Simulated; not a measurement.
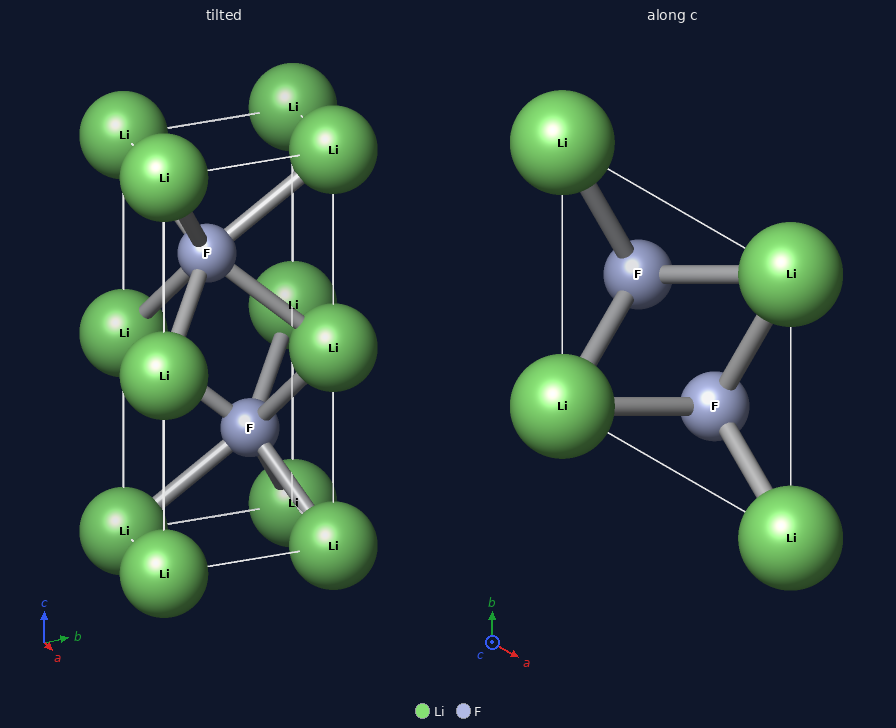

Ball-and-stick representation of a periodic structure, projected slightly off an axis and along the c axis. One conventional unit cell is framed, with atoms on its boundary repeated.

LiF, nickel arsenide (NiAs) type, space group P6_3/mmc (No. 194), a = 2.776 Å, b = 2.776 Å, c = 5.034 Å, α = 90.00°, β = 90.00°, γ = 120.00°. Provenance: a structure type filled with these elements by a generator (whether the compound takes this form wasn't checked). The cell was then strained or its atoms displaced on purpose. A calculation with the program used it as input.

This one geometry was computed with an electronic-structure code (DFT, plane waves, PAW) at three levels of theory: r2SCAN, PBE and HSE06. It was relaxed with r2SCAN and then strained.

Which level gives the highest pressure at this volume, and what does that say about its equilibrium volume?

Highest: PBE (0.5 GPa), which points to the largest equilibrium volume. Lowest, with the smallest volume: r2SCAN (-3.5 GPa). Levels within 0.5 GPa of each other can't be told apart.

How does the band gap change with the level of theory?

PBE: a gap of 8.59 eV, direct; r2SCAN: a gap of 9.53 eV, direct; HSE06: a gap of 10.87 eV, direct.

Collect the results in a table.

| level | cutoff (eV) | k-mesh of the run's cell | gap (eV) | pressure (GPa) |
| --- | --- | --- | --- | --- |
| r2SCAN | 500 | 12×12×6 | 9.53 | -3.5 |
| PBE | 420 | 12×12×6 | 8.59 | 0.5 |
| HSE06 | 420 | 9×9×4 | 10.87 | -2.4 |

Gaps are taken on the k-mesh, the band path or extra points of each run.

Wall times with 4 atoms in the input: PBE single point, 0.8 s; r2SCAN single point, 1.4 s; HSE06 single point, 25 s. They ran on 4 threads (processor not recorded). Launch command: `dft run input.yaml --threads 4 --pin off --max-ram 3686MiB --backend cpu --events-out ev --progress --plain --runs-dir out`. Each time covers all that its run computed. The program was a development build.
